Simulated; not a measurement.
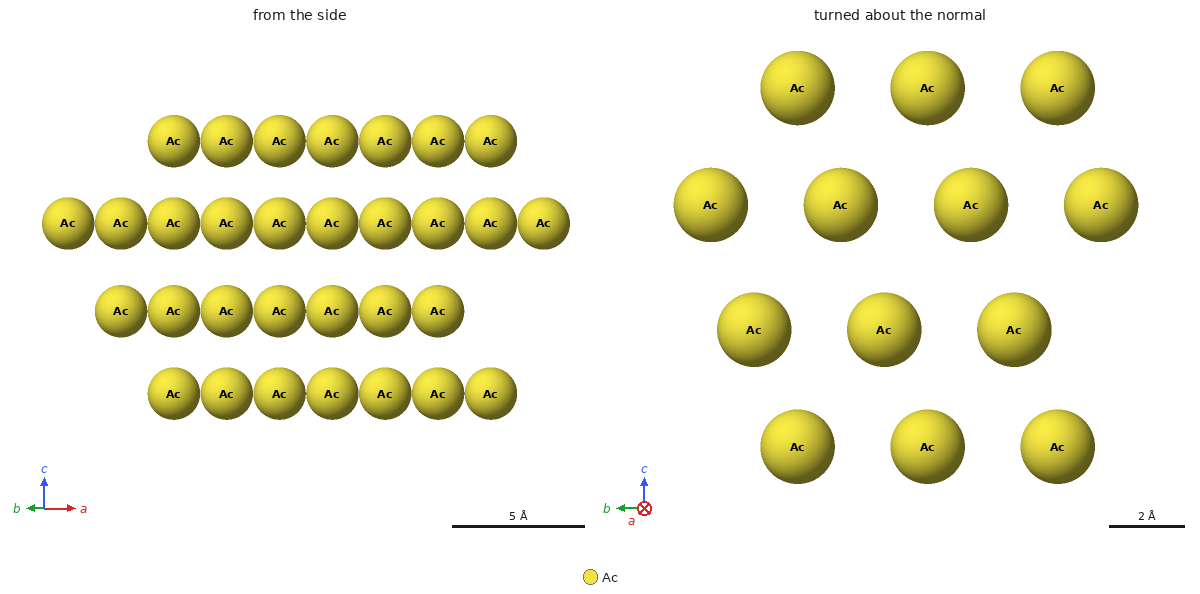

A spheres-only picture of a periodic slab, seen from the side and turned about the normal. The surface normal points up in side views; the vacuum is left out. 3×3 cells are drawn in the plane, with atoms at the edges repeated.

The cell holds 4 Ac. The slab was cut from bulk Ac (Fm-3m).

**What height do the atoms span?**

About 10 Å from the lowest to the highest atom.

**State the number of planes and their content from above.**

Four planes: Ac / Ac / Ac / Ac.

**Name the surface by its Miller indices.**

(1 1 1).

All computed values are from DFT PBE, scalar-relativistic, plane waves, PAW. Settings: plane waves up to 600 eV, a 9×9×1 grid in reciprocal space, Gaussian smearing of 0.1 eV, no spin polarisation.

**Predict the work functions of both surfaces.**

3.02 eV on both faces.

The cell started as the standard structure of this element; a slab was cut from it. The atoms were relaxed in a fixed cell with DFT PBE, scalar-relativistic, plane waves, PAW.

Time and hardware: the PBE relaxation behind this (4 atoms in its input) took 1.7 min of wall time on 2 threads of Arm Neoverse V1, with a peak memory of 1.3 GiB. The host was shared, so the time is rough. The program was a development build.
